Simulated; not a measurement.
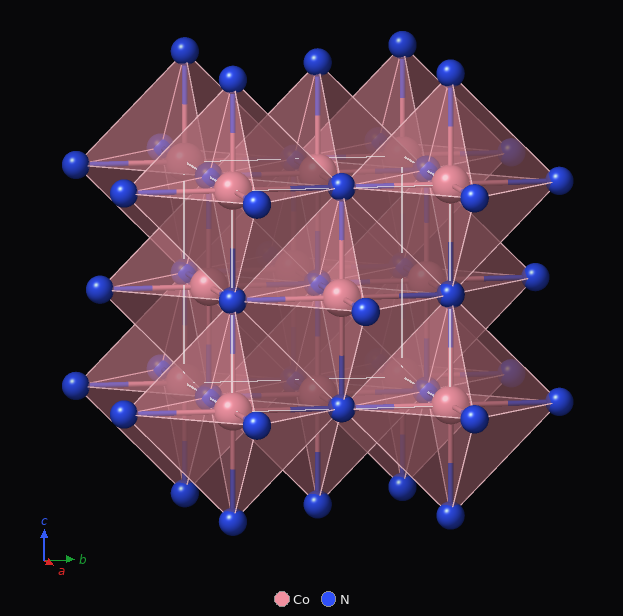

A polyhedral picture of a crystal structure, seen slightly off an axis. The frame is the conventional unit cell; atoms at its boundary are shown with their periodic copies. Some atoms of the next cells are drawn as well. Cell: a = 4.10 Å, b = 4.10 Å, c = 4.10 Å, α = 90.00°, β = 90.00°, γ = 90.00°.

About the cell: it is a generated cell, made by putting these elements into a known structure type (the compound may or may not exist in this form), and it is unrelaxed. It went into a calculation with the program.

Describe the crystal.

Answer. This is CoN. Symmetry: Fm-3m (No. 225), face-centred cubic lattice. The arrangement is known as rock salt (NaCl type). Cell content 4 Co, 4 N; Z = 4. The polyhedra are CoN6 octahedra; they share corners and edges. The neighbours of Co are six N in an octahedral arrangement at about 2.0 Å. The N atoms are each bonded to six Co in an octahedral arrangement at about 2.0 Å.

Theory: DFT, PAW plane waves, PBEsol, spin-orbit. Numerical settings: plane waves up to 420 eV, k-points about 0.38 Å⁻¹ apart, Fermi-Dirac smearing of 0.1 eV, spinor wavefunctions.

Which atoms carry magnetic moments in this run, and how do they order?

Answer. The state reached is ferromagnetic. Sizes: Co 0.4 μB; net moment 1.0 μB in the run's cell of 4 atoms.

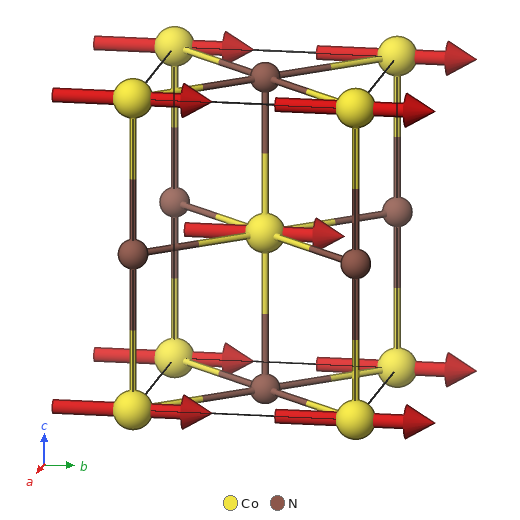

Site moments above 0.25 μB as arrows, small induced ones on non-metal atoms left out (red along the largest or up, blue against, purple across). The run's cell of 4 atoms is drawn in a reduced setting, so axes and origin can differ from the first picture.

How large a gap does the method give, if there is one?

Answer. No gap: in this calculation bands cross the Fermi level.

What are the atomic charges by Bader's partition?

Answer. Co +1.09 e; N -1.09 e.

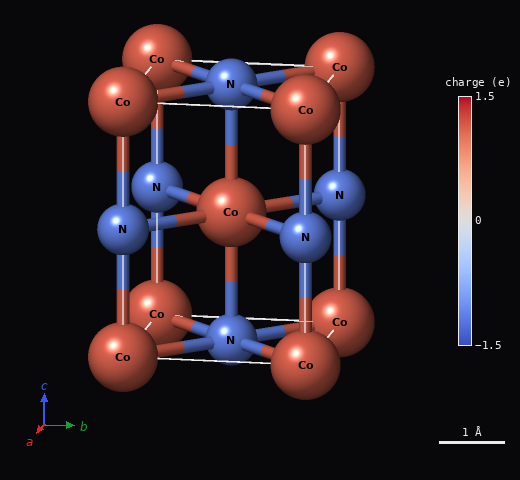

The atoms coloured by those charges. The run's cell of 4 atoms is drawn in a reduced setting, so axes and origin can differ from the first picture.

Do the forces and the stress vanish for this geometry?

Answer. No. All forces vanish to within 0.01 eV/Å. The pressure is -27.3 GPa, so the cell would contract.

Time and hardware: the run behind this (4 atoms in its input) took 27 s of wall time on 2 threads (processor not recorded). The program was a development build.
